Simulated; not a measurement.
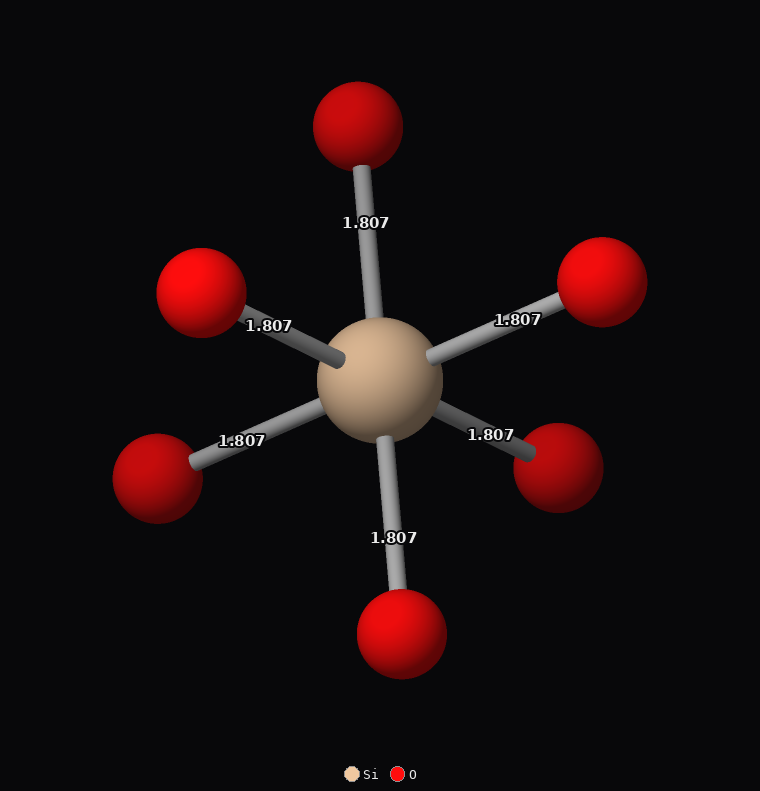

The surroundings of site Si1 (at 0.000, 0.000, 0.000) in SiO2 (P-3m1), with bond lengths in Å.

Origin of the cell: the end point of a relaxation with the program, DFT, PBE, PAW with the program's default frozen-core files, scalar-relativistic; the starting structure was generated, so it need not be a known form of this composition.

```yaml
crystal:
  lattice:
    - [2.69843, 0.00000, 0.00000]
    - [-1.34921, 2.33691, 0.00000]
    - [0.00000, 0.00000, 5.53057]
  atoms:
    - { symbol: Si, position: [0.00000, 0.00000, 0.00000] }
    - { symbol: O, position: [0.33333, 0.66667, 0.16556] }
    - { symbol: O, position: [0.66667, 0.33333, 0.83444] }
```

Bond valence s = exp((R0 − d)/b), R0 fitted to published crystal structures with b = 0.37 Å; R0 in Å: Si4+–O 1.620.

**Calculate the bond-valence sum of Si1 from the bonds drawn.**

6 × 0.603 = 3.62 v.u., against a formal valence of 4: underbonded (bonds long for this ion) by 0.38.

**And over the whole structure?**

```tsv
site	x, y, z	formal valence	bond-valence sum	difference
Si1	0.000, 0.000, 0.000	+4	3.70	-0.30
O1	0.333, 0.667, 0.166	−2	1.85	-0.15
```

These sums include all anions within 5 Å. The global instability index (root mean square of the differences over all atoms) is 0.21 v.u.: above 0.2, which by the usual rule of thumb marks a strained structure, or a parameter that doesn't suit the bond. Cells relaxed with PBE tend to have slightly long bonds, which would lower such sums; a cell held at other lengths needn't follow.

Cost: the run behind this (3 atoms in its input) needed 73 s (wall time) on one thread (processor not recorded). Launch command: `dft run input.yaml --threads 1 --pin off --max-ram 3072MiB --backend cpu --events-out ev --progress --plain --runs-dir out`. The program was a development build.
